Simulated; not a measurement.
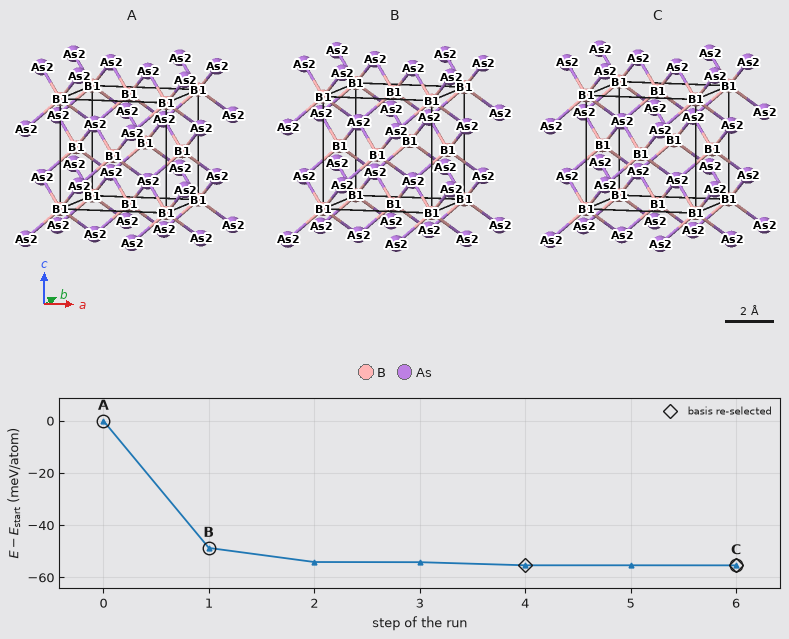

Frames of a relaxation of solid BAs (built on the zincblende type), marked on the history of the run. A ball-and-stick model of the conventional cell (4 times the calculation's cell), seen slightly off an axis. Lengths and directions refer to the drawn axes.

Level of theory: DFT, PBE, plane waves, PAW.

Input file:
```yaml
crystal:
  lattice:
    - [0.0, 2.3294928661, 2.3294928661]
    - [2.3294928661, 0.0, 2.3294928661]
    - [2.3294928661, 2.3294928661, 0.0]
  atoms:
    - { symbol: B, position: [0.0, 0.0, 0.0] }
    - { symbol: As, position: [0.25, 0.25, 0.25] }
kpoints:
  mp_grid: { grid: [8, 8, 8] }
hamiltonian:
  xc: pbe
scf:
  occupations: { method: fermi_dirac, width: 0.02 }
relax:
  f_tol: 0.005
  cell: {}
```

Launched with:
```bash
dft run input.yaml --threads 4 --pin off --max-ram 7372MiB --backend cpu --events-out ev --progress --plain --runs-dir out
```

Q: Describe the path.

A: After 4 accepted moves (6 points after the start) the energy has fallen by 55.4 meV per atom. All forces vanish by symmetry, so only the cell relaxes. The pressure goes from 15.22 to 0.00 GPa. The SCF was repeated twice at an unchanged geometry on a basis and grid sized afresh for the cell, which shifted the energy by 1.2 meV per atom at most. The atoms keep their places relative to the cell (all moves are under 0.005 Å). The drawn cell changes as follows: a = b = c 4.659 → 4.809 Å (+3.2 %); the volume changes by +10.0 %. Some distances before and after: B1–As2 2.017 → 2.082 Å. The space group stays F-43m (No. 216). The run took 2.4 s on 4 threads of Arm Neoverse V1 (shared host), peak memory 0.3 GiB. From step 0 to 1: volume +6.5 %, energy −48.7 meV per atom. From step 1 to 6: volume +3.2 %, energy −6.7 meV per atom.
